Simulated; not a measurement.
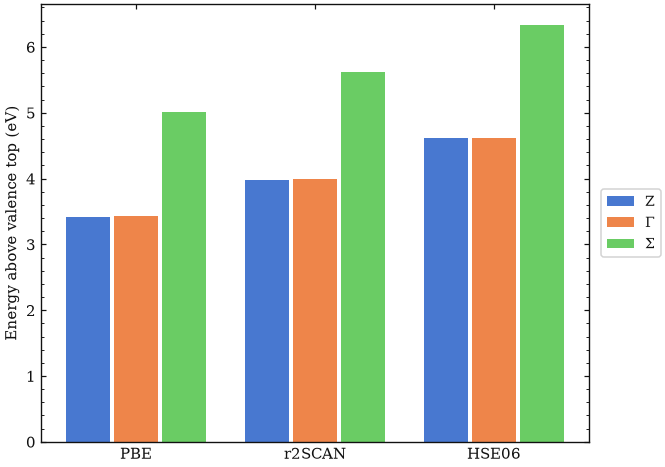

Lowest conduction level at each named k point, counted from the valence-band top at Γ, by several methods on one cell of Al$_{3}$GaN$_{4}$ (ordered alloy on zincblende lattice), space group I-42m (No. 121), 8 atoms in the primitive cell, relaxed with r2SCAN; a = 4.402 Å, c = 8.800 Å (tetragonal axes). All runs are without spin-orbit coupling and carry no moments. In reduced coordinates of the cell that was run, Z is (0.5, 0.5, −0.5) and Σ is (−0.313, 0.313, 0.313). The cell is at 5 GPa in PBE.

```csv
method,program,Z (eV),Γ (eV),Σ (eV)
PBE,unnamed code,3.42,3.43,5.01
r2SCAN,unnamed code,3.98,3.99,5.62
HSE06,unnamed code,4.61,4.62,6.33
```

One method is left out: PBE0. Predict its row. It was run as: PBE0, built-in PAW set, 6×6×6 k mesh, 420 eV cutoff, fixed occupations.

Answer. PBE0 keeps the long-range exact exchange that HSE06 screens off, so it lies above HSE06, here by 0.73 eV at Z. PBE0 gives 5.34 eV at Z, 5.35 eV at Γ and 7.07 eV at Σ, which is +1.92 eV from PBE at Z.

Does PBE0 shift these levels rigidly from PBE?

Answer. The shifts are +1.92 eV at Z, +1.92 eV at Γ and +2.06 eV at Σ, and at points that aren't plotted +2.30 eV (X), +2.27 eV (N), +2.35 eV (P) and +2.31 eV (Y): over the named points that both runs hold, a spread of 0.43 eV on a mean of 2.16 eV, so one shift describes them only roughly.

How do the methods rank at Z?

Answer. From low to high: PBE 3.42, r2SCAN 3.98, HSE06 4.61, PBE0 5.34 eV.

Settings. PBE: built-in PAW set, 8×8×8 k mesh, 420 eV cutoff, Fermi-Dirac smearing of 0.02 eV. r2SCAN: built-in PAW set, 8×8×8 k mesh, 500 eV cutoff, fixed occupations. HSE06: built-in PAW set, 6×6×6 k mesh, 420 eV cutoff, fixed occupations.

The cell was built by a generator and needn't be a form met in nature. r2SCAN, HSE06 and PBE0: the PAW data sets were made with another functional. LDA, GGA and most meta-GGA functionals understate gaps. PBE0: the k mesh is thin for exact exchange. In reduced coordinates of the cell that was run, X is (0, 0, 0.5), N is (0, 0.5, 0), P is (0.25, 0.25, 0.25) and Y is (−0.125, 0.125, 0.5).

Wall times with 8 atoms in the input: PBE band structure, 5.5 s; r2SCAN single point, 10 s; HSE06 single point, 2.2 min; PBE0 single point, 2.2 min. They ran on 4 threads of Arm Neoverse V2. Launch command: `dft run input.yaml --threads 4 --pin off --max-ram 6451MiB --backend cpu --events-out ev --progress --plain --runs-dir out`. Each time covers all that its run computed. The hosts were shared, and the program was a development build.
